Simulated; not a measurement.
**SiB₉H₄N₉: nudged elastic band (part 1 of 3)**

SiB₉H₄N₉ (slab, 23 atoms in the cell), computed with DFT PBE-D3(BJ), scalar-relativistic, plane waves, PAW, PAW set soft_1, no spin polarisation.

It belongs to a series of runs on one base structure; here: band between the two ends. Figures and captions count atoms from 1; the log counts them from 0 in places.

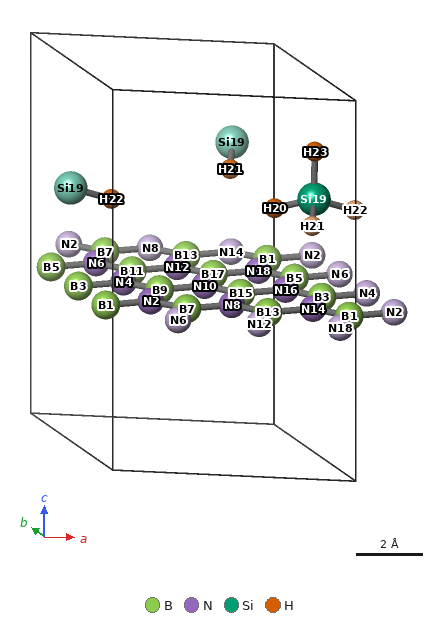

*The starting structure (ball-and-stick view of the cell of the calculation, with the vacuum cut short, seen slightly off an axis; neighbours outside the cell are drawn fainter; atoms are numbered from 1 in the order of the input).*

Near neighbours in the crystal (not all of them lie inside the picture): B has 3 N at 1.45 Å; N has 3 B at 1.45 Å; Si has 4 H at 1.49 Å; H has 1 Si at 1.49 Å.

Summary:

```json
{"quantity": "outcome", "value": "converged"}
{"quantity": "highest image above the start", "value": "0.018 eV"}
{"quantity": "highest image above the end", "value": "0.018 eV"}
{"quantity": "electrons treated", "value": "80"}
{"quantity": "hardware", "value": "1 thread of Arm Neoverse V1, 24 GiB of memory available, shared host"}
{"quantity": "wall time", "value": "8.7 min"}
{"quantity": "peak memory", "value": "1 GiB"}
```

The input:
```yaml
crystal:
  lattice:
    - [7.53, 0.0, 0.0]
    - [-3.765, 6.521171, 0.0]
    - [0.0, 0.0, 12.0]
  atoms:
    - { symbol: B, position: [-0.03796402, -0.02927522, 0.07115099] }
    - { symbol: "N", position: [0.18415596, 0.08191296, 0.07129702] }
    - { symbol: B, position: [-0.0379327, 0.30432397, 0.07113438] }
    - { symbol: "N", position: [0.18419189, 0.4152741, 0.07105474] }
    - { symbol: B, position: [-0.03802714, 0.63747844, 0.0715038] }
    - { symbol: "N", position: [0.18418596, 0.74858817, 0.07159736] }
    - { symbol: B, position: [0.29528681, -0.02919265, 0.07150843] }
    - { symbol: "N", position: [0.51750135, 0.08191229, 0.07135363] }
    - { symbol: B, position: [0.29529101, 0.30414976, 0.07147148] }
    - { symbol: "N", position: [0.51751927, 0.41525519, 0.07180386] }
    - { symbol: B, position: [0.29529863, 0.63748406, 0.07148237] }
    - { symbol: "N", position: [0.51753571, 0.74861417, 0.07150853] }
    - { symbol: B, position: [0.628452, -0.02926002, 0.07127388] }
    - { symbol: "N", position: [0.85084371, 0.08193176, 0.07126924] }
    - { symbol: B, position: [0.62862575, 0.30413591, 0.0716123] }
    - { symbol: "N", position: [0.85086417, 0.41524456, 0.07140096] }
    - { symbol: B, position: [0.62863738, 0.63748412, 0.07161762] }
    - { symbol: "N", position: [0.85086397, 0.7485937, 0.07128585] }
    - { symbol: Si, position: [0.8552173, 1.08099097, 0.35760718] }
    - { symbol: H, position: [0.71887011, 1.15882346, 0.31821912] }
    - { symbol: H, position: [0.77554778, 0.86715635, 0.31683969] }
    - { symbol: H, position: [1.06753439, 1.2157321, 0.31517144] }
    - { symbol: H, position: [0.85804823, 1.08125194, 0.48195883] }
basis:
  ecutwfc: 420.0
kpoints:
  mp_grid: { grid: [2, 2, 1] }
hamiltonian:
  xc: pbe
  dispersion: d3bj
  pseudopotentials: { kind: paw, paw: { folder: soft_1 } }
scf:
  occupations: { method: gaussian, width: 0.02 }
  lower_state_search: "off"
neb:
  images: 3
  f_tol: 0.05
  initial_path: linear
  max_iterations: 69
  final_atoms:
    - { symbol: B, position: [-0.03821467, -0.02926002, 0.07127388] }
    - { symbol: "N", position: [0.18417704, 0.08193176, 0.07126924] }
    - { symbol: B, position: [-0.03804092, 0.30413591, 0.0716123] }
    - { symbol: "N", position: [0.1841975, 0.41524456, 0.07140096] }
    - { symbol: B, position: [-0.03802929, 0.63748412, 0.07161762] }
    - { symbol: "N", position: [0.1841973, 0.7485937, 0.07128585] }
    - { symbol: B, position: [0.29536931, -0.02927522, 0.07115099] }
    - { symbol: "N", position: [0.51748929, 0.08191296, 0.07129702] }
    - { symbol: B, position: [0.29540063, 0.30432397, 0.07113438] }
    - { symbol: "N", position: [0.51752522, 0.4152741, 0.07105474] }
    - { symbol: B, position: [0.29530619, 0.63747844, 0.0715038] }
    - { symbol: "N", position: [0.51751929, 0.74858817, 0.07159736] }
    - { symbol: B, position: [0.62862014, -0.02919265, 0.07150843] }
    - { symbol: "N", position: [0.85083468, 0.08191229, 0.07135363] }
    - { symbol: B, position: [0.62862434, 0.30414976, 0.07147148] }
    - { symbol: "N", position: [0.8508526, 0.41525519, 0.07180386] }
    - { symbol: B, position: [0.62863196, 0.63748406, 0.07148237] }
    - { symbol: "N", position: [0.85086904, 0.74861417, 0.07150853] }
    - { symbol: Si, position: [1.18855063, 1.08099097, 0.35760718] }
    - { symbol: H, position: [1.05220344, 1.15882346, 0.31821912] }
    - { symbol: H, position: [1.10888111, 0.86715635, 0.31683969] }
    - { symbol: H, position: [1.40086772, 1.2157321, 0.31517144] }
    - { symbol: H, position: [1.19138156, 1.08125194, 0.48195883] }
  order_check: true
```

Run as:
```bash
dft run input.yaml --threads 1 --pin off --max-ram 3072MiB --backend cpu --events-out ev --progress --plain --runs-dir out
```

Output:
```
Warning: neb: disabling space-group detection — the band's intermediate images generally break the endpoint symmetry, so no spatial operation reduces the k-mesh or symmetrises the density, except that a semilocal band can use its path's symmetry ahead of convergence; time reversal is kept, so that k and −k are solved as one point where they differ and the mesh holds both, and exact exchange and, on two spinor components, a DFT+U term hold to it where the run has them: on two components no moment then forms, and a state that bears one, which a typed moment (crystal.atoms[].spin; refused beside efield: under a hybrid functional) reaches, can lie lower, under hf by electronvolts; crystal.symmetry.detect: false (a key that needs symmetry detection or time reversal refuses this as the deck is read) with time_reversal: false beside it drops time reversal too
Engine: dft, aarch64-unknown-linux-gnu
Pseudopotentials: kind: paw
Pseudopotential: B, paw, valence charge 3, recommended cutoff 420 eV (normal), [file]
Pseudopotential: N, paw, valence charge 5, recommended cutoff 420 eV (normal), [file]
Pseudopotential: Si, paw, valence charge 4, recommended cutoff 420 eV (normal), [file]
Pseudopotential: H, paw, valence charge 1, recommended cutoff 420 eV (normal), [file]
Functional definition: PBE
  parameter kappa = 0.804
  parameter beta = 0.06672455060314922
  exchange = pbe_x(kappa = kappa, mu = beta*pi^2/3)
  correlation = pbe_c(beta = beta)
NEB image 0
Crystal: 23 atoms, lattice volume = 589.253 Å³
Basis set: ecut = 420 eV, 11561 PW (Γ), exchange–correlation on 108×108×162 points (8 copies of the dense FFT grid, shifted against one another)
Bands: 63, of which v1, the nominal top of the filled ones, is band 40 counted from 1 (39 counted from 0)
Symmetry: 1 space group operations
k-points: 4
Non-local potential: B, projectors of the file, l = 0: 2, l = 1: 2, l = 2: 1
Non-local potential: N, projectors of the file, l = 0: 2, l = 1: 2, l = 2: 1
Non-local potential: Si, projectors of the file, l = 0: 2, l = 1: 2, l = 2: 1
Non-local potential: H, projectors of the file, l = 0: 2, l = 1: 1
PAW form: soft (Blöchl's): semilocal exchange-correlation on the pseudo side does not see the compensation charge
PAW one-centre angular grid: B, 110 points (default); XC on 64 Gauss nodes
PAW one-centre angular grid: N, 110 points (default); XC on 64 Gauss nodes
PAW one-centre angular grid: Si, 110 points (default); XC on 64 Gauss nodes
PAW one-centre angular grid: H, 110 points (default); XC on 64 Gauss nodes
Initial wavefunctions: pseudopotential atomic-orbital guess
Functional: x = pbe(κ = 0.804, μ = 0.2195149727645171), c = pbe(β = 0.06672455060314922)
SCF iter   1: F=—  HF=-5600.507410 eV  |F-HF|=—  |Δ(HF+E_count)|=         —  Δρ=9.17e-2  dr2=5.00e1  ethr=3.10e-3  ⟨swp⟩=7.8  Hψ=1250  notcnv=0  defer=29
preconditioner: auto → Resta (q_TF=auto, 1.956 Å⁻¹)  ε∞=1.7  [insulator: Δε(μ)=6.329 eV  Ē_g=16.373 eV  σ=0.020 eV  W_gap=1.00  n_scr=72 (ndim 8)  ℏωp=13.7 eV  f_vac=0.521  D(μ)=0.00/eV (n_scr^D=0)  ε∞_Penn≈1.7  vacuum switching on, ρ_ref=1.9e-2 e/Å³]
SCF iter   2: F=—  HF=-5584.550079 eV  |F-HF|=—  |Δ(HF+E_count)|=    1.60e1  Δρ=3.77e-2  dr2=5.26e0  ethr=3.10e-3  ⟨swp⟩=3.0  Hψ=618  notcnv=0  defer=71
SCF iter   3: F=—  HF=-5583.063191 eV  |F-HF|=—  |Δ(HF+E_count)|=    1.49e0  Δρ=1.41e-2  dr2=9.52e-1  ethr=3.10e-3  ⟨swp⟩=2.2  Hψ=462  notcnv=0  defer=71
SCF iter   4: F=—  HF=-5582.820536 eV  |F-HF|=—  |Δ(HF+E_count)|=   2.43e-1  Δρ=1.78e-3  dr2=8.53e-3  ethr=1.19e-3  ⟨swp⟩=5.2  Hψ=690  notcnv=0  defer=64
SCF iter   5: F=—  HF=-5582.824831 eV  |F-HF|=—  |Δ(HF+E_count)|=   4.30e-3  Δρ=1.95e-4  dr2=2.14e-4  ethr=1.07e-5  ⟨swp⟩=3.2  Hψ=377  notcnv=0  defer=64
SCF iter   6: F=—  HF=-5582.824904 eV  |F-HF|=—  |Δ(HF+E_count)|=   7.27e-5  Δρ=4.50e-5  dr2=1.56e-5  ethr=2.68e-7  ⟨swp⟩=2.0  Hψ=345  notcnv=0  defer=64
SCF iter   7: F=—  HF=-5582.824960 eV  |F-HF|=—  |Δ(HF+E_count)|=   5.55e-5  Δρ=2.17e-5  dr2=2.45e-6  ethr=1.95e-8  ⟨swp⟩=2.0  Hψ=381  notcnv=0  defer=64
SCF iter   8: F=—  HF=-5582.824959 eV  |F-HF|=—  |Δ(HF+E_count)|=   1.96e-7  Δρ=6.13e-6  dr2=1.63e-7  ethr=3.07e-9  ⟨swp⟩=2.0  Hψ=341  notcnv=0  defer=64
SCF iter   9: F=-5582.824959 eV  HF=-5582.824959 eV  |F-HF|=2.64e-9  |Δ(HF+E_count)|=   4.46e-8  Δρ=1.34e-6  dr2=7.97e-9  ethr=1.25e-10  ⟨swp⟩=4.0  Hψ=712  notcnv=0
SCF 1 converged in 9 iterations: F = -5582.824959 eV  dr2 = 7.97e-9
  greatest PAW one-centre occupation: 0.799 electrons in one spin orbital (limit 2), on the N atom at site 13 (counted from 0), in its partial waves of l = 0
NSCF: frozen V_eff on 4 k-points
NEB image 4
SCF iter   1: F=—  HF=-5600.506811 eV  |F-HF|=—  |Δ(HF+E_count)|=         —  Δρ=9.17e-2  dr2=5.00e1  ethr=3.10e-3  ⟨swp⟩=8.0  Hψ=1273  notcnv=0  defer=29
SCF iter   2: F=—  HF=-5584.550815 eV  |F-HF|=—  |Δ(HF+E_count)|=    1.60e1  Δρ=3.77e-2  dr2=5.26e0  ethr=3.10e-3  ⟨swp⟩=3.0  Hψ=618  notcnv=0  defer=71
SCF iter   3: F=—  HF=-5583.063166 eV  |F-HF|=—  |Δ(HF+E_count)|=    1.49e0  Δρ=1.41e-2  dr2=9.53e-1  ethr=3.10e-3  ⟨swp⟩=2.2  Hψ=462  notcnv=0  defer=71
SCF iter   4: F=—  HF=-5582.820572 eV  |F-HF|=—  |Δ(HF+E_count)|=   2.43e-1  Δρ=1.78e-3  dr2=8.56e-3  ethr=1.19e-3  ⟨swp⟩=5.2  Hψ=690  notcnv=0  defer=64
SCF iter   5: F=—  HF=-5582.824824 eV  |F-HF|=—  |Δ(HF+E_count)|=   4.25e-3  Δρ=1.98e-4  dr2=2.21e-4  ethr=1.07e-5  ⟨swp⟩=3.8  Hψ=379  notcnv=0  defer=64
SCF iter   6: F=—  HF=-5582.824895 eV  |F-HF|=—  |Δ(HF+E_count)|=   7.07e-5  Δρ=4.48e-5  dr2=1.53e-5  ethr=2.76e-7  ⟨swp⟩=2.0  Hψ=320  notcnv=0  defer=64
SCF iter   7: F=—  HF=-5582.824960 eV  |F-HF|=—  |Δ(HF+E_count)|=   6.47e-5  Δρ=2.17e-5  dr2=2.47e-6  ethr=1.91e-8  ⟨swp⟩=2.0  Hψ=405  notcnv=0  defer=64
SCF iter   8: F=—  HF=-5582.824959 eV  |F-HF|=—  |Δ(HF+E_count)|=   2.03e-7  Δρ=6.13e-6  dr2=1.64e-7  ethr=3.09e-9  ⟨swp⟩=2.0  Hψ=341  notcnv=0  defer=64
SCF iter   9: F=-5582.824959 eV  HF=-5582.824959 eV  |F-HF|=2.59e-9  |Δ(HF+E_count)|=   4.65e-8  Δρ=1.35e-6  dr2=8.23e-9  ethr=1.25e-10  ⟨swp⟩=4.0  Hψ=712  notcnv=0
SCF 2 converged in 9 iterations: F = -5582.824959 eV  dr2 = 8.23e-9
  greatest PAW one-centre occupation: 0.799 electrons in one spin orbital (limit 2), on the N atom at site 1 (counted from 0), in its partial waves of l = 0
NSCF: frozen V_eff on 4 k-points
NEB end point (image 0): max|allowed force component| = 2.786e-2 eV/Å (the criterion of neb.relax_end_points is 1.000e-2)
NEB end point (image 4): max|allowed force component| = 2.786e-2 eV/Å (the criterion of neb.relax_end_points is 1.000e-2)
NEB image 1
SCF iter   1: F=—  HF=-5600.497428 eV  |F-HF|=—  |Δ(HF+E_count)|=         —  Δρ=9.17e-2  dr2=5.00e1  ethr=3.10e-3  ⟨swp⟩=8.0  Hψ=1271  notcnv=0  defer=29
[...]
preconditioner: auto → Resta (q_TF=auto, 1.956 Å⁻¹)  ε∞=1.7  [insulator: Δε(μ)=6.323 eV  Ē_g=16.376 eV  σ=0.020 eV  W_gap=1.00  n_scr=72 (ndim 8)  ℏωp=13.7 eV  f_vac=0.521  D(μ)=0.00/eV (n_scr^D=0)  ε∞_Penn≈1.7  vacuum switching on, ρ_ref=1.9e-2 e/Å³]
NEB image 2
preconditioner: auto → Resta (q_TF=auto, 1.956 Å⁻¹)  ε∞=1.7  [insulator: Δε(μ)=6.325 eV  Ē_g=16.379 eV  σ=0.020 eV  W_gap=1.00  n_scr=72 (ndim 8)  ℏωp=13.7 eV  f_vac=0.521  D(μ)=0.00/eV (n_scr^D=0)  ε∞_Penn≈1.7  vacuum switching on, ρ_ref=1.9e-2 e/Å³]
  greatest PAW one-centre occupation: 0.799 electrons in one spin orbital (limit 2), on the N atom at site 17 (counted from 0), in its partial waves of l = 0
NEB image 3
preconditioner: auto → Resta (q_TF=auto, 1.956 Å⁻¹)  ε∞=1.7  [insulator: Δε(μ)=6.325 eV  Ē_g=16.374 eV  σ=0.020 eV  W_gap=1.00  n_scr=72 (ndim 8)  ℏωp=13.7 eV  f_vac=0.521  D(μ)=0.00/eV (n_scr^D=0)  ε∞_Penn≈1.7  vacuum switching on, ρ_ref=1.9e-2 e/Å³]
NEB iter   1: max|band force component| = 8.057e-2 eV/Å  barrier→ = 0.0356 eV  barrier← = 0.0356 eV  CI = image 2  Δτ_max = 0.2000 Å  (44 SCF iters)
NEB image 1
Initial density: handed on by an earlier stage of this run
Initial wavefunctions: those handed on with the density
preconditioner: auto → Resta (q_TF=auto, 1.956 Å⁻¹)  ε∞=2.0  [insulator: Δε(μ)=4.444 eV  Ē_g=13.648 eV  σ=0.020 eV  W_gap=1.00  n_scr=72 (ndim 8)  ℏωp=13.7 eV  f_vac=0.577  D(μ)=0.00/eV (n_scr^D=0)  ε∞_Penn≈2.0  vacuum switching on, ρ_ref=1.4e-2 e/Å³]
NEB image 2
preconditioner: auto → Resta (q_TF=auto, 1.956 Å⁻¹)  ε∞=2.0  [insulator: Δε(μ)=4.417 eV  Ē_g=13.637 eV  σ=0.020 eV  W_gap=1.00  n_scr=72 (ndim 8)  ℏωp=13.7 eV  f_vac=0.577  D(μ)=0.00/eV (n_scr^D=0)  ε∞_Penn≈2.0  vacuum switching on, ρ_ref=1.3e-2 e/Å³]
NEB image 3
preconditioner: auto → Resta (q_TF=auto, 1.956 Å⁻¹)  ε∞=2.0  [insulator: Δε(μ)=4.446 eV  Ē_g=13.649 eV  σ=0.020 eV  W_gap=1.00  n_scr=72 (ndim 8)  ℏωp=13.7 eV  f_vac=0.577  D(μ)=0.00/eV (n_scr^D=0)  ε∞_Penn≈2.0  vacuum switching on, ρ_ref=1.4e-2 e/Å³]
NEB iter   2: max|band force component| = 6.200e-2 eV/Å  barrier→ = 0.0270 eV  barrier← = 0.0270 eV  CI = image 2  Δτ_max = 0.0574 Å  (22 SCF iters)
[... from here on the SCF iterations and repeated set-up lines of each step are left out, up to the last step ...]
NEB image 1
NEB image 2
NEB image 3
NEB iter   3: max|band force component| = 1.088e-2 eV/Å  barrier→ = 0.0244 eV  barrier← = 0.0244 eV  CI = image 2  Δτ_max = 0.1740 Å  (19 SCF iters)
NEB image 2
NEB iter   4: max|band force component| = 1.554e-1 eV/Å  barrier→ = 0.0224 eV  barrier← = 0.0224 eV  CI = image 2  Δτ_max = 0.0869 Å  (7 SCF iters)
NEB image 1
NEB image 2
NEB image 3
NEB iter   5: max|band force component| = 3.906e-2 eV/Å  barrier→ = 0.0204 eV  barrier← = 0.0204 eV  CI = image 2  Δτ_max = 0.1038 Å  (21 SCF iters)
NEB image 2
NEB iter   6: max|band force component| = 2.123e-1 eV/Å  barrier→ = 0.0194 eV  barrier← = 0.0194 eV  CI = image 2  Δτ_max = 0.0851 Å  (7 SCF iters)
NEB image 1
NEB image 2
NEB image 3
NEB iter   7: max|band force component| = 2.571e-2 eV/Å  barrier→ = 0.0190 eV  barrier← = 0.0190 eV  CI = image 2  Δτ_max = 0.0723 Å  (20 SCF iters)
NEB image 2
NEB iter   8: max|band force component| = 1.399e-1 eV/Å  barrier→ = 0.0186 eV  barrier← = 0.0186 eV  CI = image 2  Δτ_max = 0.0758 Å  (6 SCF iters)
NEB image 1
preconditioner: auto → Resta (q_TF=auto, 1.956 Å⁻¹)  ε∞=2.0  [insulator: Δε(μ)=4.472 eV  Ē_g=13.666 eV  σ=0.020 eV  W_gap=1.00  n_scr=72 (ndim 8)  ℏωp=13.7 eV  f_vac=0.579  D(μ)=0.00/eV (n_scr^D=0)  ε∞_Penn≈2.0  vacuum switching on, ρ_ref=1.4e-2 e/Å³]
NEB image 2
preconditioner: auto → Resta (q_TF=auto, 1.956 Å⁻¹)  ε∞=2.0  [insulator: Δε(μ)=4.467 eV  Ē_g=13.658 eV  σ=0.020 eV  W_gap=1.00  n_scr=72 (ndim 8)  ℏωp=13.7 eV  f_vac=0.579  D(μ)=0.00/eV (n_scr^D=0)  ε∞_Penn≈2.0  vacuum switching on, ρ_ref=1.4e-2 e/Å³]
NEB image 3
preconditioner: auto → Resta (q_TF=auto, 1.956 Å⁻¹)  ε∞=2.0  [insulator: Δε(μ)=4.475 eV  Ē_g=13.668 eV  σ=0.020 eV  W_gap=1.00  n_scr=72 (ndim 8)  ℏωp=13.7 eV  f_vac=0.579  D(μ)=0.00/eV (n_scr^D=0)  ε∞_Penn≈2.0  vacuum switching on, ρ_ref=1.4e-2 e/Å³]
NEB image 1
NSCF: frozen V_eff on 4 k-points
NEB image 3
NSCF: frozen V_eff on 4 k-points
```
